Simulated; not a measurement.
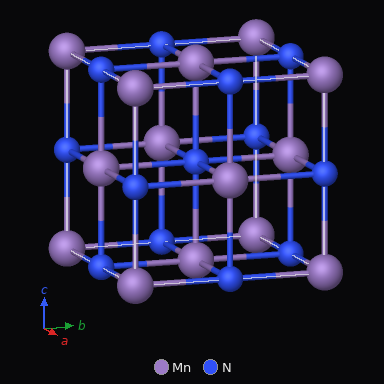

Ball-and-stick drawing of the structure, looking slightly off an axis. The box is the conventional unit cell; atoms on or close to its faces, edges and corners are drawn wherever they repeat. Cell: a = 4.19 Å, b = 4.19 Å, c = 4.19 Å, α = 90.00°, β = 90.00°, γ = 90.00°.

The geometry is that of a generated cell, made by putting these elements into a known structure type (the compound may or may not exist in this form), without relaxation. A calculation with the program used it as input.

> Notes on the structure:

It has the composition MnN. The structure has Fm-3m (No. 225) symmetry and a face-centred cubic lattice. The structure is of the kind named rock salt (NaCl type). The cell comprises 4 formula units: 4 Mn, 4 N. The neighbours of Mn are six N in an octahedral arrangement at about 2.1 Å. About every N there are six Mn in an octahedral arrangement at about 2.1 Å. Not all metal-metal contacts are counted. The bonds build a three-dimensional framework.

Results below were computed with an electronic-structure code, DFT, PAW plane waves, r2SCAN; the settings were plane-wave cutoff 500 eV, k-points about 0.36 Å⁻¹ apart, Fermi-Dirac smearing of 0.1 eV, collinear spins.

> Which atoms carry magnetic moments in this run, and how do they order?

The state reached is ferromagnetic. Sizes: Mn 3.3 μB; net moment 7.4 μB in the run's cell of 4 atoms.

> What is the electronic character?

A metal: bands cross the Fermi level.

> What are the atomic charges by Bader's partition?

Mn +1.54 e; N -1.54 e.

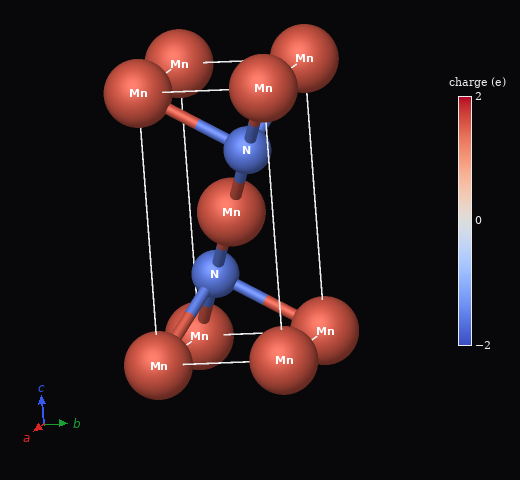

The atoms coloured by those charges. The run's cell of 4 atoms is drawn in a reduced setting, so axes and origin can differ from the first picture.

> Is the structure in equilibrium?

No. All forces vanish to within 0.01 eV/Å. The pressure is 0.6 GPa, so the cell would expand.

The run behind this (4 atoms in its input) took 69 s on one thread (processor not recorded). The program was a development build.
